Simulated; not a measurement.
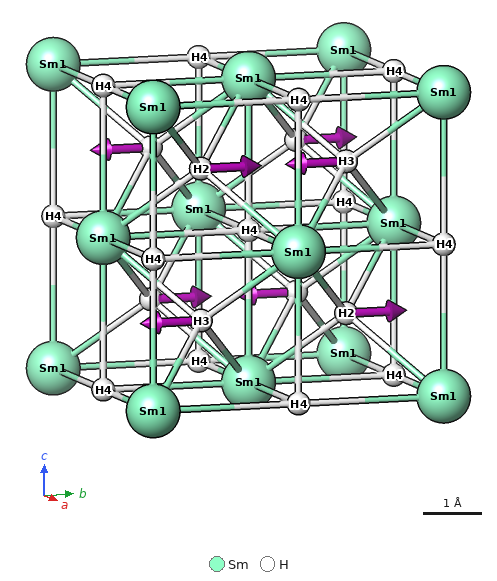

Normal modes of solid SmH3 (a generated structure), at the zone centre. The optical levels lie at 220i (×3), 1002 (×3), 1005 (×3) cm⁻¹. One mode is drawn. The purple arrows are the displacements of the atoms (eigenvector over the root of the mass), of arbitrary overall length and sign. Style: ball-and-stick. Shown: the conventional cell (4 times the calculation's cell), slightly off an axis. Lengths and directions refer to the drawn axes.

Theory: DFT PBE, scalar-relativistic, plane waves, PAW; 4f electrons in the core of a trivalent norm-conserving potential. (plane-wave cutoff 690 eV; k-point mesh 16 × 16 × 16; occupations fermi dirac; smearing width 0.15 eV; no spin polarisation)

The frequencies depend somewhat on the k-mesh and the smearing.

Question: To which level does it belong?

Answer: The level at 1005 cm⁻¹. This is the T₂g mode (triply degenerate; one member of the set is drawn), the highest optical level (1 lower level is imaginary, so the structure is unstable), Raman-active by symmetry. The Sm and H (4b) atoms stay at rest; atoms of one kind move against one another, with no net shift of their sublattice.

The PBE phonon run behind this took 11 min of wall time on one thread of Intel Xeon at 2.7 GHz, with a peak memory of 1.8 GiB. Launch command: `dft run input.yaml --threads 1 --pin off --max-ram 2560MiB --backend cpu --events-out ev --progress --plain --runs-dir out`. The host was shared, and the program was a development build.
